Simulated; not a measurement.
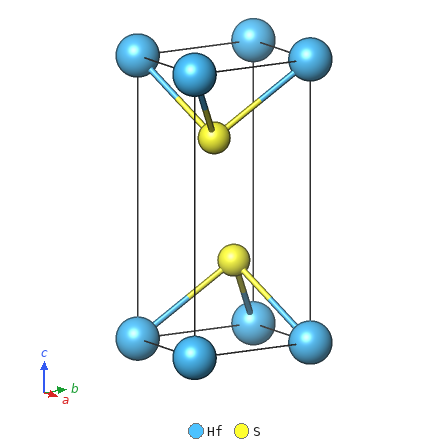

System: HfS₂, space group P-3m1 (No. 164) (cell built by us, not taken from a database). The picture shows the cell.

Starting cell:
```yaml
crystal:
  lattice:
    - [3.48508, 0.00000, 0.00000]
    - [-1.74254, 3.01817, 0.00000]
    - [0.00000, 0.00000, 5.64322]
  atoms:
    - { symbol: Hf, position: [0.00000, 0.00000, 0.00000] }
    - { symbol: S, position: [0.33333, 0.66667, 0.26353] }
    - { symbol: S, position: [0.66667, 0.33333, 0.73647] }
```

Computed with an electronic-structure code: Born effective charges by linear response at the zone centre, in units of the proton charge, Cartesian axes of the given cell; DFT, r2SCAN, plane waves, PAW. Level: r2SCAN, no spin polarisation.

- periodic directions: 3
- potentials: PAW
- wave cutoff: 500 eV
- k mesh: 6×6×4

Predict the mean Born effective charge of each atom. The cases: Hf; S 1; S 2.

The largest in size is that of Hf, 5.16 e, and the charges add up to 0.00 e. Hf is the most anisotropic: its diagonal components run from 2.33 to 6.57 e.

| atom | mean Born effective charge (e) | Born charge xx (e) | Born charge zz (e) |
| --- | --- | --- | --- |
| Hf | 5.16 | 6.566 | 2.333 |
| S 1 | −2.58 | −3.283 | −1.166 |
| S 2 | −2.58 | −3.283 | −1.166 |

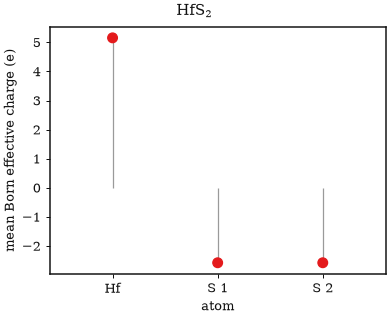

The run behind this (3 atoms in its input) took 4.1 min of wall time on 2 threads of AMD EPYC 7R13 (Zen 3), with a peak memory of 2.8 GiB. Launch command: `dft run input.yaml --threads 2 --pin off --max-ram 20275MiB --backend cpu --events-out ev --progress --plain --runs-dir out`. The host was shared, and the program was a development build.
